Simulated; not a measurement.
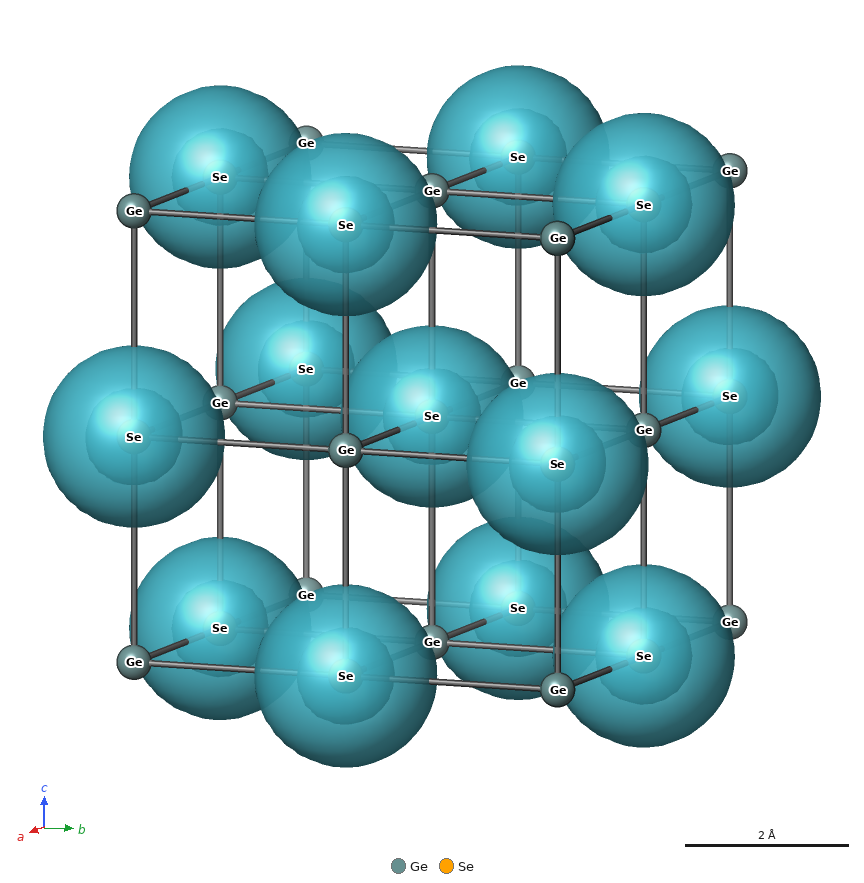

GeSe. Isosurface of the electron localisation function at 0.7 (cyan), seen slightly off an axis. Core shells and regions of very low density are left out. Sticks mark near contacts.

Space group Fm-3m; started from the rocksalt prototype, which need not be the ambient phase; computed pressure about −2 GPa in this cell.

Theory: DFT, PBEsol, plane waves, PAW.

Core electrons are frozen (PAW), and the valence fields are smoothed inside the atomic spheres.

Input file:

```
crystal:
  lattice:
    - [0.0, 2.8108905636, 2.8108905636]
    - [2.8108905636, 0.0, 2.8108905636]
    - [2.8108905636, 2.8108905636, 0.0]
  atoms:
    - { symbol: Ge, position: [0.0, 0.0, 0.0] }
    - { symbol: Se, position: [0.5, 0.5, 0.5] }
kpoints:
  mp_grid: { grid: [6, 6, 6] }
hamiltonian:
  xc: pbesol
scf:
  occupations: { method: fermi_dirac, width: 0.02 }
  n_extra_bands: 4
output:
  forces: true
  stress: true
  eigenvalues: true
  write_density: true
  write_potential: true
  elf: true
  volumetric_format: npy
```

Command:

```sh
dft run input.yaml --threads 4 --pin off --max-ram 3686MiB --backend cpu --events-out ev --progress --plain --runs-dir out
```

Below, planes, directions and counts refer to the conventional cell (a = 5.62 Å, b = 5.62 Å, c = 5.62 Å, α = 90.00°, β = 90.00°, γ = 90.00°).

Q: Where are the electrons localised?

A: The ELF exceeds this value in four regions wrapped around Se (the valence shell of each), counted in one cell of 8 atoms. Regions shared between cells count once. Along the contacts the grid gives the following. Ge–Se (2.81 Å): the ELF is about 0.50 at the midpoint.

The PBEsol single point behind this (2 atoms in its input) needed 1.6 s of wall time on 4 threads (processor not recorded). The program was a development build.
